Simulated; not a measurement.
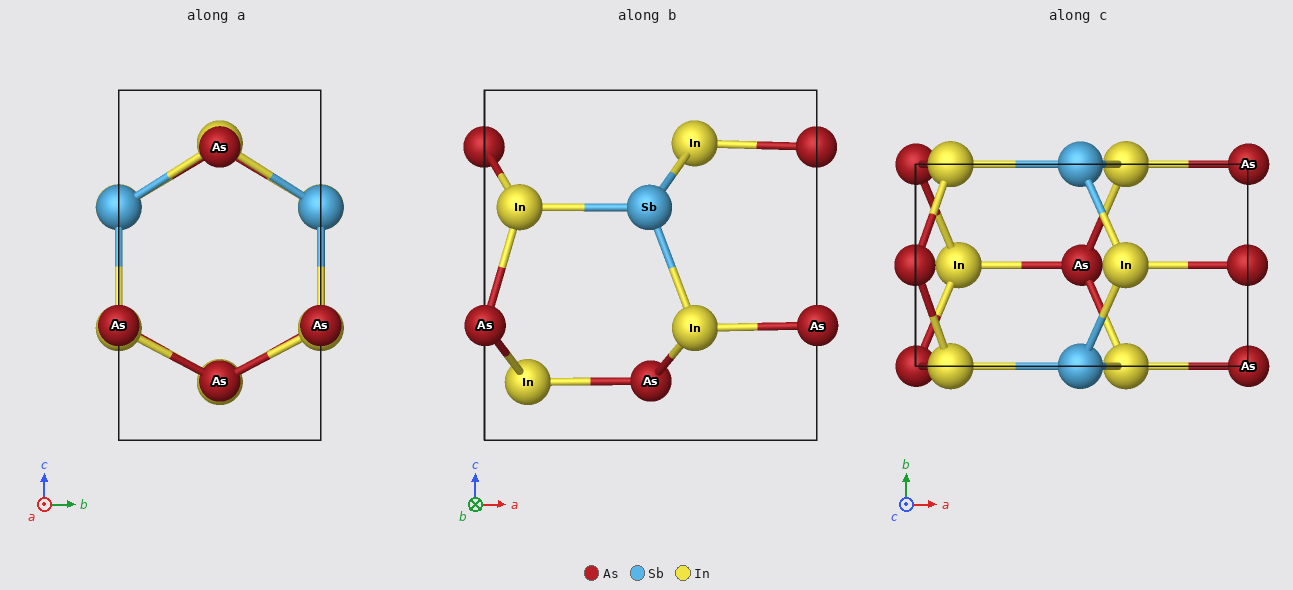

We look at a ball-and-stick model of the crystal along the a axis, along the b axis and along the c axis. Thin lines show the conventional unit cell, with boundary atoms drawn in all their periodic places.

Lattice parameters: a = 7.2196 Å, b = 4.3889 Å, c = 7.6067 Å, α = 90.000°, β = 90.008°, γ = 90.000°.

Q: Reconstruct the structure as a CIF with its space group and independent sites, with free fractional coordinates to two decimals.

A:
```cif
data_structure
_symmetry_space_group_name_H-M 'P m'
_symmetry_Int_Tables_number 6
_cell_length_a 7.2196
_cell_length_b 4.3889
_cell_length_c 7.6067
_cell_angle_alpha 90.000
_cell_angle_beta 90.008
_cell_angle_gamma 90.000
_cell_volume 241.03
loop_
_atom_site_label
_atom_site_type_symbol
_atom_site_symmetry_multiplicity
_atom_site_Wyckoff_symbol
_atom_site_fract_x
_atom_site_fract_y
_atom_site_fract_z
_atom_site_occupancy
As1 As 1 a 0.00 0.00 0.33 1
As2 As 1 b 0.00 0.50 0.84 1
As3 As 1 b 0.50 0.50 0.17 1
Sb1 Sb 1 a 0.50 0.00 0.66 1
In1 In 1 a 0.63 0.00 0.32 1
In2 In 1 b 0.63 0.50 0.85 1
In3 In 1 b 0.13 0.50 0.17 1
In4 In 1 a 0.11 0.00 0.67 1
```

It goes back to a structure type filled with these elements by a generator (whether the compound takes this form wasn't checked). Atoms and cell were optimised with DFT, r2SCAN, plane waves, PAW.

The r2SCAN relaxation behind this (8 atoms in its input) took 3.3 min of wall time on 4 threads of Arm Neoverse V1, with a peak memory of 1.4 GiB. Command: `dft run input.yaml --threads 4 --pin off --max-ram 6451MiB --backend cpu --events-out ev --progress --plain --runs-dir out`. The host was shared with other jobs. The program was a development build.
